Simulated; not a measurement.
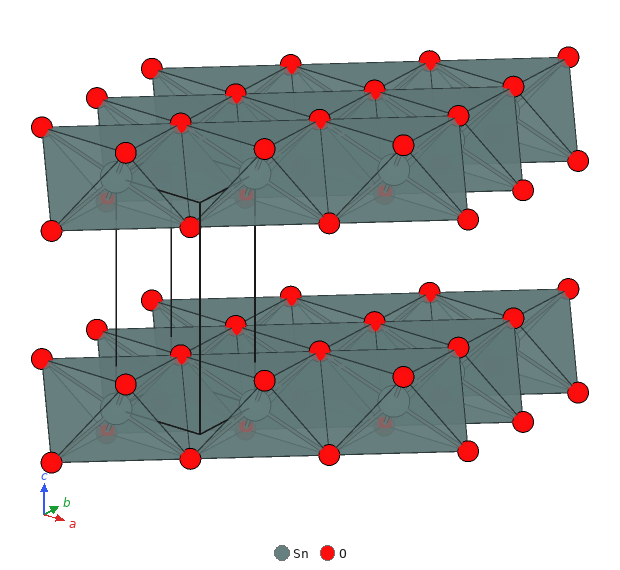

Polyhedra are drawn about Sn (bonds: O–Sn below 2.4 Å); other atoms are plain spheres.

System SnO₂ (space group P-3m1, No. 164); source of the atomic positions: coordinates from a relaxation with DFT, PBE, PAW with the program's default frozen-core files, scalar-relativistic; the starting structure was generated, so it need not be a known form of this composition.

Question: What figure surrounds each Sn atom, and what does it share with the other drawn polyhedra?

Answer: Sn: SnO6 octahedron, sharing edges with six neighbours.

Question: How do these polyhedra hang together as a whole?

Answer: They form layers of edge-sharing octahedra parallel to (001).

Question: How far apart are the centres of linked polyhedra?

Answer: Centre to centre across a shared edge: 3.23 Å.

Run time: the run behind this (3 atoms in its input) took 2.1 min (wall time) on one thread of Arm Neoverse V2, with a peak memory of 0.4 GiB. The host was shared, so the time is rough. The program was a development build.
